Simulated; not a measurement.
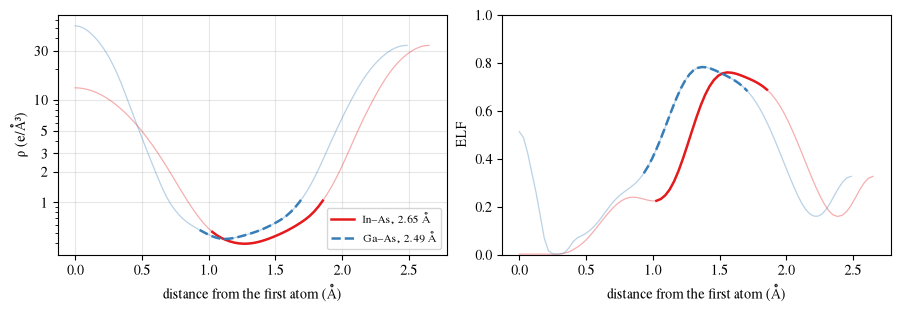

Figure. InGa3As4. Valence charge density (pseudo) and electron localisation function along straight lines between neighbouring atoms. Thin, pale parts lie inside the atomic spheres.

Space group I-42m; a structure generated by program, which may or may not match a known phase.

The calculation used an electronic-structure code, DFT PBE, scalar-relativistic, plane waves, PAW.

Core electrons are frozen (PAW), and the valence fields are smoothed inside the atomic spheres.

```
CELL_PARAMETERS angstrom
5.85901 0.00000 0.00000
0.00000 5.85901 0.00000
0.00000 0.00000 11.69639
ATOMIC_POSITIONS crystal
In 0.00000 0.00000 0.00000
In 0.50000 0.50000 0.50000
Ga 0.00000 0.50000 0.25000
Ga 0.50000 0.00000 0.75000
Ga 0.00000 0.00000 0.50000
Ga 0.50000 0.50000 0.00000
Ga 0.50000 0.00000 0.25000
Ga 0.00000 0.50000 0.75000
As 0.26225 0.26225 0.12973
As 0.76225 0.76225 0.62973
As 0.23775 0.76225 0.37027
As 0.73775 0.26225 0.87027
As 0.23775 0.23775 0.62973
As 0.73775 0.73775 0.12973
As 0.76225 0.23775 0.37027
As 0.26225 0.73775 0.87027
```

**What can be read from the curves?**

In–As (2.65 Å): ρ at the midpoint is about 0.4 e/Å³; the ELF peaks at about 0.75 between the atoms.
Ga–As (2.49 Å): ρ at the midpoint is about 0.47 e/Å³; the ELF peaks at about 0.80 between the atoms.

Timing: the PBE cell relaxation behind this (8 atoms in its input) took 70 s of wall time on 4 threads of Intel Xeon 6975P-C (Granite Rapids), with a peak memory of 1.4 GiB. Command: `dft run input.yaml --threads 4 --pin off --max-ram 8192MiB --backend cpu --events-out ev --progress --plain --runs-dir out`. The host was shared, so the time is rough. The program was a development build.
